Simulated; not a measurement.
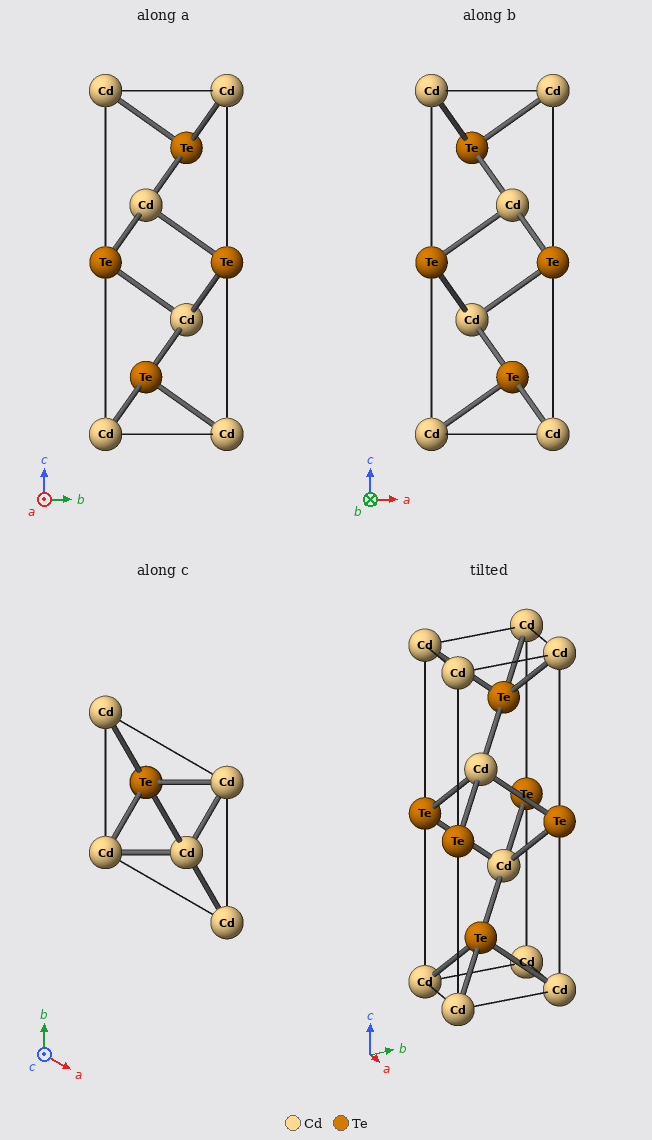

The figure gives a ball-and-stick picture of the atoms, viewed along the a axis, along the b axis, along the c axis and slightly off an axis. The parallelepiped is the unit cell.

Lattice parameters: a = 4.2406 Å, b = 4.2406 Å, c = 10.3956 Å, α = 90.000°, β = 90.000°, γ = 120.000°.

Reconstruct the structure as a CIF in P1 with every atom of the cell.

```cif
data_structure
_symmetry_space_group_name_H-M 'P 1'
_symmetry_Int_Tables_number 1
_cell_length_a 4.2406
_cell_length_b 4.2406
_cell_length_c 10.3956
_cell_angle_alpha 90.000
_cell_angle_beta 90.000
_cell_angle_gamma 120.000
_cell_volume 161.90
loop_
_atom_site_label
_atom_site_type_symbol
_atom_site_fract_x
_atom_site_fract_y
_atom_site_fract_z
_atom_site_occupancy
Cd1 Cd 0.0000 0.0000 0.0000 1
Te1 Te 0.6667 0.3333 0.1667 1
Cd2 Cd 0.3333 0.6667 0.3333 1
Te2 Te 0.0000 0.0000 0.5000 1
Cd3 Cd 0.6667 0.3333 0.6667 1
Te3 Te 0.3333 0.6667 0.8333 1
```

The initial geometry was a structure type filled with these elements by a generator (whether the compound takes this form wasn't checked). The picture shows the end point of a geometry optimisation with DFT PBEsol, scalar-relativistic, plane waves, PAW.

Run time: the PBEsol cell relaxation behind this (6 atoms in its input) needed 2.8 min (wall time) on one thread of Intel Xeon Platinum 8488C (Sapphire Rapids), with a peak memory of 0.92 GiB. Launch command: `dft run input.yaml --threads 1 --pin off --max-ram 2560MiB --backend cpu --events-out ev --progress --plain --runs-dir out`. The host was shared, and the program was a development build.
